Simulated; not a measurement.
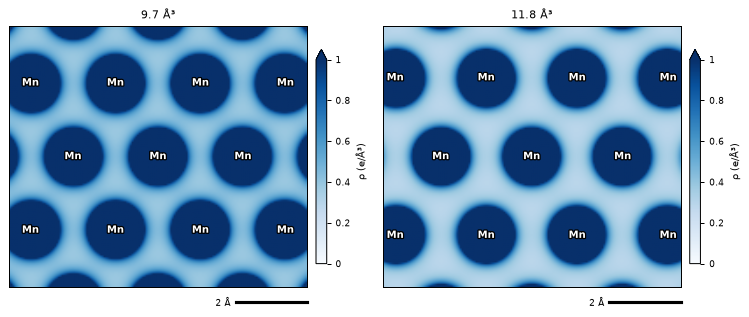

Mn. The valence charge density (pseudo) of cells scaled evenly to different volumes (given per atom above each panel), on the (111) plane of each (indices in the axes of the cell below), at one length scale and on one colour scale.

A generated structure, not necessarily the stable one; computed without spin polarisation.

The calculation used DFT, RPBE, plane waves (420 eV) with PAW, scalar-relativistic.

Core electrons are frozen (PAW), and the valence fields are smoothed inside the atomic spheres.

The largest cell:

```xyz
1
Lattice="0.0000 1.8097 1.8097 1.8097 0.0000 1.8097 1.8097 1.8097 0.0000" Properties=species:S:1:pos:R:3 pbc="T T T"
Mn    0.0000    0.0000    0.0000
```

| volume (Å³/atom) | Mn–Mn contact in the plane (Å) | ρ at its midpoint (e/Å³) | pressure (GPa) | 
| --- | --- | --- | --- |
| 9.66 | 2.390 | 0.441 | 44.6 | 
| 10.54 | 2.461 | ? | ? | 
| 11.85 | 2.559 | 0.332 | −16.9 | 

**Estimate the missing row, and compare with the calculation.**

Over the known rows ln ρ falls by 1.68 per Å of Mn–Mn distance (the line through the two), which gives 0.391 e/Å³ at 2.461 Å; the calculation gives 0.391 e/Å³. For the pressure, a straight line in volume between the neighbouring rows gives 19.9 GPa; the calculation gives 11.9, lower because pressure rises ever faster on compression.

Timing: 3 timed runs behind this (RPBE equation of state) took 1.7 to 2.1 s of wall time each, on 2 threads of Intel Xeon Platinum 8259CL (Skylake/Cascade Lake). Launch command: `dft run input.yaml --threads 2 --pin off --max-ram 5120MiB --backend cpu --events-out ev --progress --plain --runs-dir out`. The hosts were shared, so the times are rough. The program was a development build.
